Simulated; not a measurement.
Mn$_{2}$AlCu$_{3}$

Input file:

```
crystal:
  lattice:
    - [4.7359140226, 0.0, 0.0]
    - [-2.3679570113, 4.1014218537, 0.0]
    - [0.0, 0.0, 7.5559773465]
  atoms:
    - { symbol: Mn, position: [0.0, 0.0, 0.6640624499], spin: 3.98 }
    - { symbol: Mn, position: [0.0, 0.0, 0.3359375501], spin: 3.98 }
    - { symbol: Al, position: [0.0, 0.0, 0.0] }
    - { symbol: Cu, position: [0.5, 0.0, 0.5] }
    - { symbol: Cu, position: [0.0, 0.5, 0.5] }
    - { symbol: Cu, position: [0.5, 0.5, 0.5] }
basis:
  ecutwfc: 420
kpoints:
  mp_grid: { grid: [12, 12, 6] }
hamiltonian:
  xc: pbe
scf:
  occupations: { method: gaussian, width: 0.1 }
output:
  forces: true
  stress: true
  eigenvalues: true
  populations: true
  write_density: true
  write_potential: true
  elf: true
  volumetric_format: npy
magnetization:
  spin_polarized: true
relax:
  adjacent_minimum: "off"
  f_tol: 0.01
  max_steps: 80
  cell: { stress_tol: 0.05 }
```

Run with:

```sh
dft run input.yaml --threads 1 --pin off --max-ram 2560MiB --backend cpu --events-out ev --progress --plain --runs-dir out
```

Below, planes, directions and counts refer to the conventional cell (a = 4.73 Å, b = 4.73 Å, c = 7.56 Å, α = 90.00°, β = 90.00°, γ = 120.00°).

Space group P6/mmm; a structure generated by program, which may or may not match a known phase; spin-polarised.

All numbers below come from an electronic-structure code, DFT PBE, scalar-relativistic, plane waves, PAW.

The density is the valence pseudo-density of a PAW calculation; it isn't the true density close to the nuclei.

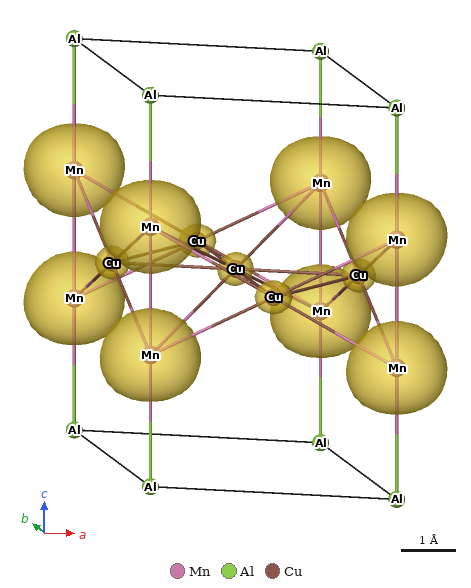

Figure 1. Isosurface of the spin density (up minus down) at +0.2 e/Å³ (yellow), seen slightly off an axis. Sticks mark near contacts.

**Describe the spin distribution.**

The largest spin moments sit on Mn: +3.6 μB (×2) in one cell of 6 atoms, with smaller moments on other sites: Al (up to −0.07 μB) and Cu (up to +0.09 μB): parallel main moments (a ferromagnetic arrangement) in this solution. The cell of the calculation (6 atoms) carries 7.8 μB of net spin moment.

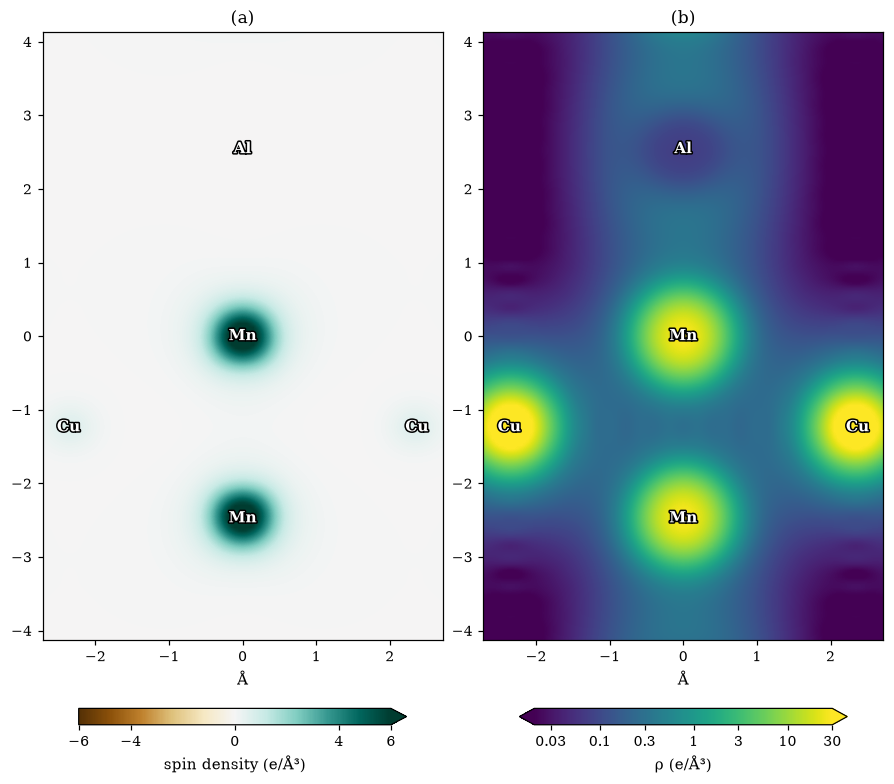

Figure 2. (a) spin density; (b) valence pseudo-density on the (010) plane of the conventional cell.

**Interpret the plot.**

- The section cuts through Mn, Al and Cu sites.
- Mn–Mn (2.48 Å): ρ at the midpoint is about 0.29 e/Å³.
- Mn–Al (2.54 Å): ρ at the midpoint is about 0.35 e/Å³.
- Mn–Cu (2.67 Å): the density is about 0.25 e/Å³ at the midpoint.
- Between the atoms the lowest density in this plane is 0.009 e/Å³.

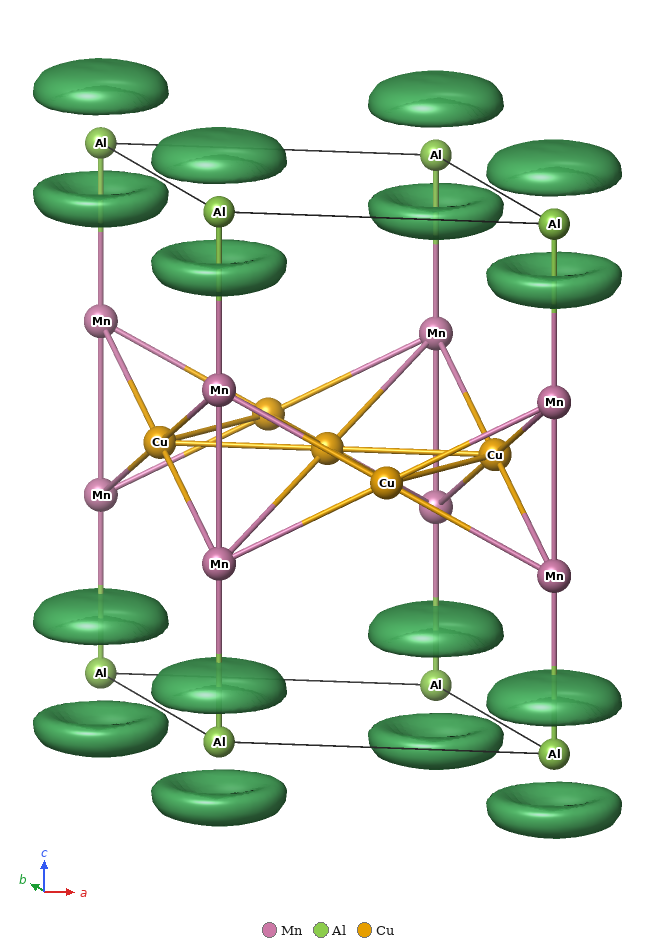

Figure 3. Isosurface of the ELF at 0.85 (green), seen slightly off an axis. Only the valence region is drawn (cores and ρ < 0.01 e/Å³ removed). Sticks mark near contacts.

**Where are the electrons localised?**

The ELF exceeds this value in two lobes of the valence shell of Al pointing towards Mn (polar bonds), counted in one cell of 6 atoms. Any copies at cell faces, edges or corners count once. Profiles from the grid: Cu–Cu (2.37 Å): the ELF is about 0.25 at the midpoint; no shared electron pair shows on this line. Mn–Mn (2.48 Å): the ELF is about 0.20 at the midpoint: no shared electron pair shows on this line.

**Metal or insulator at this level of theory?**

It is metallic or semimetallic at this level of theory: no gap opens.

A run of the PBE cell relaxation behind this (6 atoms in its input) took 4.3 min of wall time on one thread of Intel Xeon 6975P-C (Granite Rapids), with a peak memory of 1.2 GiB. The host was shared with other jobs. The program was a development build.
